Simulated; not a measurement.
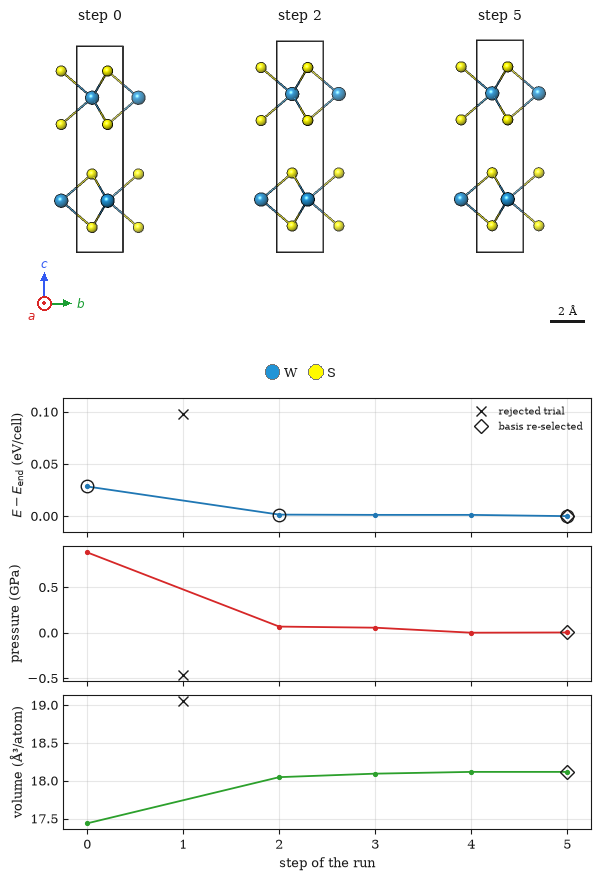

Frames of a relaxation of crystalline WS2 (built on the 2H (MoS2) bulk type), marked on the history of the run. The picture is a ball-and-stick view of the cell of the calculation, seen along the a axis.

Theory: DFT, r2SCAN+rVV10, plane waves, PAW.

Input
```yaml
crystal:
  lattice:
    - [3.1541498445, 0.0, 0.0]
    - [-1.5770749223, 2.7315738927, 0.0]
    - [0.0, 0.0, 12.14324231]
  atoms:
    - { symbol: W, position: [0.3333333333, 0.6666666667, 0.25] }
    - { symbol: W, position: [0.6666666667, 0.3333333333, 0.75] }
    - { symbol: S, position: [0.6666666667, 0.3333333333, 0.3796729624] }
    - { symbol: S, position: [0.6666666667, 0.3333333333, 0.1203270376] }
    - { symbol: S, position: [0.3333333333, 0.6666666667, 0.8796729624] }
    - { symbol: S, position: [0.3333333333, 0.6666666667, 0.6203270376] }
kpoints:
  mp_grid: { grid: [12, 12, 2] }
hamiltonian:
  xc: r2scan
  dispersion: rvv10
scf:
  occupations: { method: fermi_dirac, width: 0.02 }
relax:
  f_tol: 0.005
  cell: {}
```

Command:
```bash
dft run input.yaml --threads 2 --pin off --max-ram 20275MiB --backend cpu --events-out ev --progress --plain --runs-dir out
```

**What happens along the run?**

The energy falls by 28.4 meV per cell of the calculation in 3 accepted moves (5 points after the start). The largest force component goes from 0.23 to under 0.0001 eV/Å. Pressure: 0.88 GPa at the start and 0.00 GPa at the end. The line search rejected the trial step at point 1 of the run, counted from 0. At 1 point the geometry stayed and the basis and grid were re-selected for the new cell (energy shift of 1.2 meV per cell of the calculation at most each time). The largest moves relative to the cell, 0.057 Å, are those of S3, S4, S5 and S6. S4 goes along +c. W stays in place. The volume changes by +3.9 %, with a = b 3.154 → 3.170 Å (+0.5 %), c 12.143 → 12.491 Å (+2.9 %). Some distances before and after: W1–W1 3.154 → 3.170 Å. The space group stays P6_3/mmc (No. 194). Energy changes below include the shifts from bases selected anew. From step 0 to 2: S atoms move most (0.05 Å), volume +3.5 %, energy −27.0 meV per cell of the calculation. From step 2 to 5: volume +0.4 %, energy −1.5 meV per cell of the calculation.

The r2SCAN+rVV10 relaxation behind this (6 atoms in its input) took 62 s of wall time on 2 threads of AMD EPYC 7R13 (Zen 3), with a peak memory of 0.86 GiB. The host was shared, so the time is rough. The program was a development build.
